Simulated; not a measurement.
## Electronic structure of ZrS2 in real space

```xyz
9
Lattice="3.5648 0.0000 0.0000 -1.7824 3.0872 0.0000 0.0000 0.0000 18.5184" Properties=species:S:1:pos:R:3 pbc="T T T"
Zr    1.7824    1.0290    6.1707
Zr    0.0000    2.0581   12.3434
Zr    0.0000    0.0000   18.5161
S     0.0000    2.0581    1.5659
S     0.0000    0.0000    7.7386
S     1.7824    1.0290   13.9116
S     0.0000    0.0000    4.6090
S     1.7824    1.0290   10.7818
S     0.0000    2.0581   16.9547
```

Space group R3m; started from the 3R (MoS2) bulk prototype, which need not be the ambient phase.

Theory: DFT, r2SCAN, plane waves, PAW.

The density is the valence pseudo-density of a PAW calculation; it isn't the true density close to the nuclei.

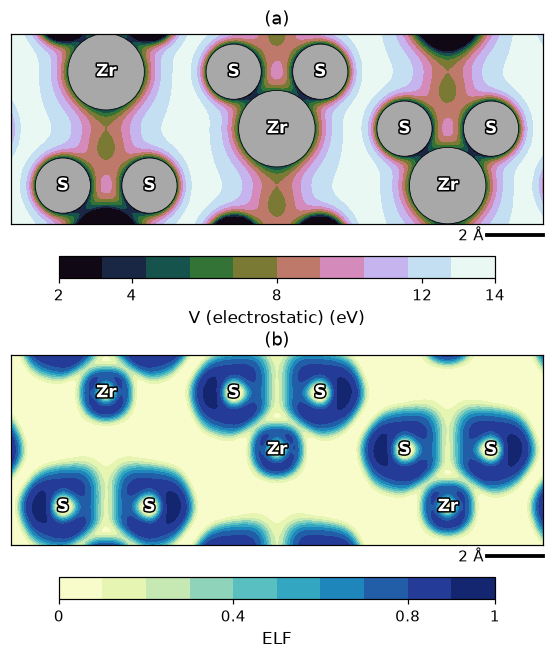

Figure 1. (a) electrostatic potential energy of an electron; (b) ELF on the (110) plane of the conventional cell. Grey discs cover the atomic cores in the potential map.

What does the map show?

Atoms in the plane: Zr and S.
Zr–S (2.59 Å): the ELF peaks at about 0.85 in the valence shell of S, 0.8 Å from its nucleus, and is about 0.45 at the midpoint.
The features right at Zr lie inside the PAW spheres, where the map follows smoothed inner orbitals and isn't to be read closely.
Outside the cores the potential energy rises away from the atoms and is highest about 2.4 Å from the nearest atoms; its zero is arbitrary.

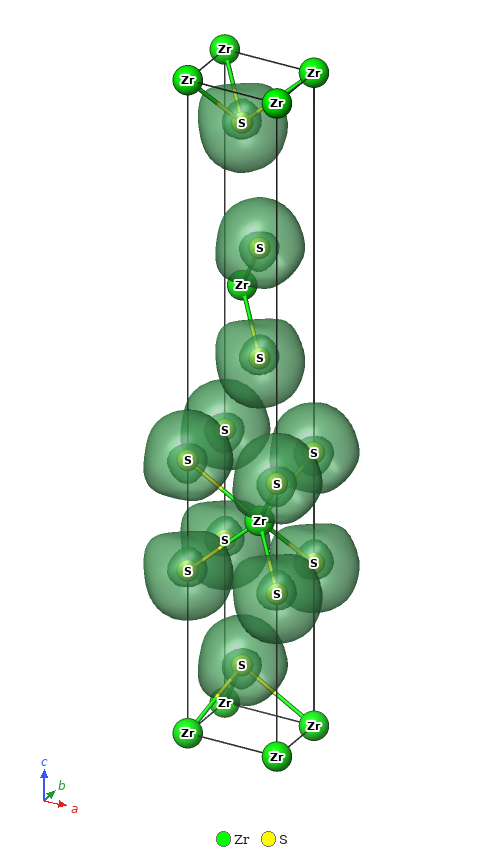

Figure 2. Isosurface of the ELF at 0.7 (green), seen slightly off an axis. Only the valence region is drawn (cores and ρ < 0.01 e/Å³ removed). Sticks mark near contacts.

What do the ELF domains correspond to?

The surface consists of six regions wrapped around S (the valence shell of each), counted in one cell of 9 atoms. Regions shared between cells count once. Along the contacts the grid gives the following. Zr–S (2.58 Å): the ELF peaks at about 0.85 in the valence shell of S, 0.8 Å from its nucleus, and is about 0.45 at the midpoint.

Does the calculation make it a metal, or give it a gap?

It is gapped, with a Kohn–Sham gap of 0.48 eV at the computed k-points, an upper bound to the gap of this method.

Timing: the r2SCAN single point behind this (3 atoms in its input) needed 6.1 s on 4 threads of Arm Neoverse N1, with a peak memory of 0.52 GiB. The command was `dft run input.yaml --threads 4 --pin off --max-ram 3686MiB --backend cpu --events-out ev --progress --plain --runs-dir out`. The host was shared, and the program was a development build.
